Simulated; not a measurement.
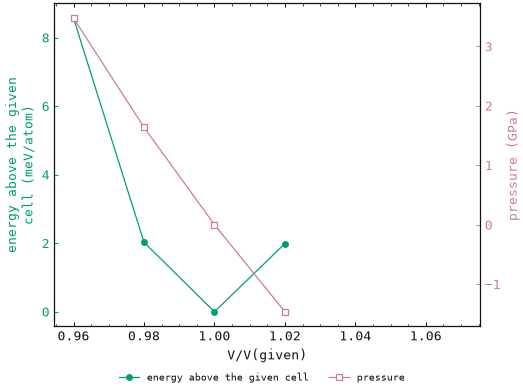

The picture above shows the energy above the given cell and pressure against V/V(given) for YbPd, space group Pm-3m (No. 221) (cell built by us, not taken from a database).

Cell as given: a = 3.464 Å, b = 3.464 Å, c = 3.464 Å, α = 90.00°, β = 90.00°, γ = 90.00°; 2 atoms.

How it was computed, with an electronic-structure code: plane-wave density functional theory, PAW datasets, Gaussian smearing 0.05 eV: equation of state, the given cell scaled in volume with shape and atoms relaxed at each volume (as far as symmetry leaves them free); third-order Birch-Murnaghan fit. Level: r2SCAN, no spin polarisation.

- PAW set: soft_2
- wave cutoff: 500 eV
- k mesh: 10×10×10
- symmetry use: detected

V(given) is 20.78 Å³/atom.

The points at V/V(given) 1.04 and 1.07 are left out of the plot. What values does the calculation give there?

```json
{"V/V(given)": "1.04", "energy above the given cell (meV/atom)": "7.55", "pressure (GPa)": "-2.776"}
{"V/V(given)": "1.07", "energy above the given cell (meV/atom)": "21.81", "pressure (GPa)": "-4.496"}
```

Run times: 6 of the runs behind this (r2SCAN single point; inputs of 2 atoms) needed 11 to 28 s of wall time each (median 12 s), on 2 threads (processor not recorded). The program was a development build.
